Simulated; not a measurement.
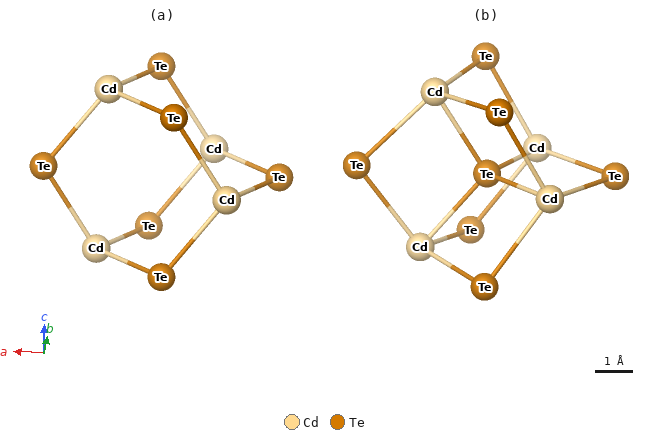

Left: perfect CdTe. Right: the same region with one point defect, after relaxing the atoms in a supercell of 64 sites. A ball-and-stick model of the atoms within 3.3 Å of one point, seen from a free direction.

All numbers below come from DFT, PBEsol, PAW, plane waves. Settings: plane-wave cutoff 420 eV; k-point mesh 1 × 1 × 1; mesh shifted by (0.25, 0.25, 0.25); no spin polarisation. Fermi-Dirac smearing of 0.01 eV. A uniform background neutralises the charged cell. The axes drawn are those of the host's conventional cell.

**Which defect is it?**

An extra tellurium atom is put between the host's atoms (an interstitial).

The charge state of the cell is −2.

**How does the lattice respond?**

The Te atom starts with 4 Cd at 2.81 Å, 6 Te at 3.24 to 3.25 Å around its place and ends with 4 Cd at 2.76 to 2.78 Å. Of the host's atoms, a tellurium atom moves furthest from its site, by 0.32 Å. The Te atom itself moves about 0.06 Å from where it was put, the exact value depending on how a shift of the host is counted.

Limits of the set-up: the cell is charged, on a uniform background, and energies carry no finite-size correction.

Time and hardware: the PBEsol relaxation behind this (65 atoms in its input) took 7 s of wall time on one NVIDIA GB200 GPU, with 8 threads of Arm Neoverse V2. The command was `dft run in.yaml --threads 8 --pin off --max-ram 118750MiB --runs-dir r --events-out ev --progress --plain --backend cuda --devices 0, --max-vram 170GiB`. The machine was shared, so the time is rough. The program was a development build.
